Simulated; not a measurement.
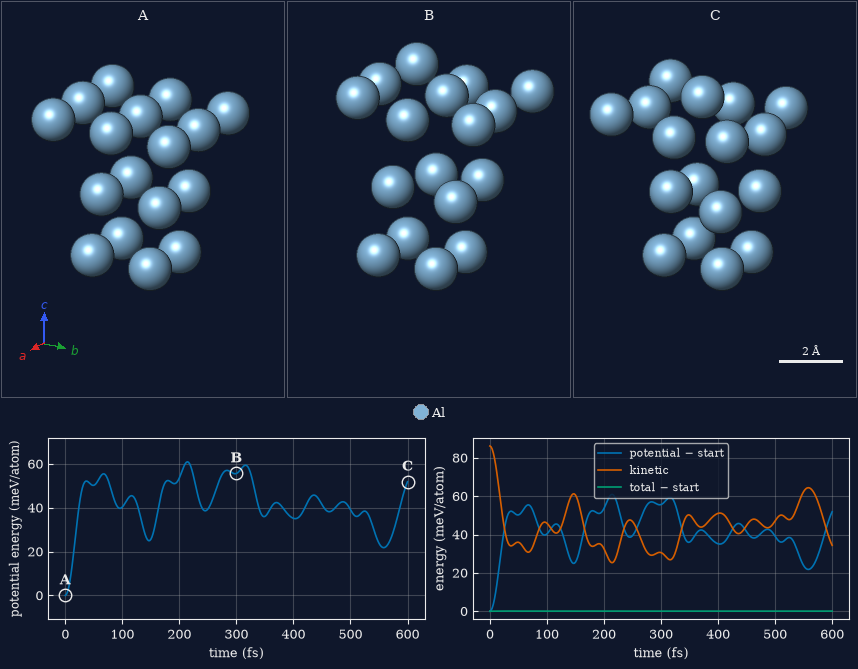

A Born-Oppenheimer molecular dynamics run of a slab of Al(111) (12 atoms in the cell), 600 fs long. Frames (A at 0 fs, B at 300 fs, C at 600 fs) and the history of the run. Style: spheres-only. Shown: the simulation cell, with the vacuum cut short, slightly off an axis.

These are results of DFT PBE-D3(BJ), scalar-relativistic, plane waves, PAW, not measurements. Settings: plane-wave cutoff 420 eV; k-point mesh 2 × 2 × 1; Fermi-Dirac smearing 0.1 eV; low-accuracy preset; 4 atoms held fixed; constant energy (NVE); velocities drawn for 1000 K; time step 2 fs.

Describe the run.

Over the second half the temperature averages 539 K (spread ±97 K). The first frame carries almost no forces, so kinetic energy first flows into potential energy: the temperature drops from 1000 to 396 K within 38 fs, and without a thermostat its mean stays below the start. The potential energy in the second half lies on average 39.8 meV per atom above the first frame. In the second half of the run the atoms are, in the root-mean-square, this far from where they began (common drift taken out): Al 0.40 Å. That is small against the typical shortest distance between atoms in the first frame, about 2.9 Å: the atoms vibrate about their sites and the arrangement holds.

Limits of the set-up: the k-point mesh may be coarse for a cell with partly filled bands; the program's low-accuracy preset was used.

The PBE-D3(BJ) dynamics run behind this (12 atoms in its input) needed 9.7 min (wall time) on one thread of Arm Neoverse V2, with a peak memory of 0.57 GiB. The command was `dft run input.yaml --threads 1 --pin off --max-ram 3072MiB --backend cpu --events-out ev --progress --plain --runs-dir out`. The host was shared, so the time is rough. The program was a development build.
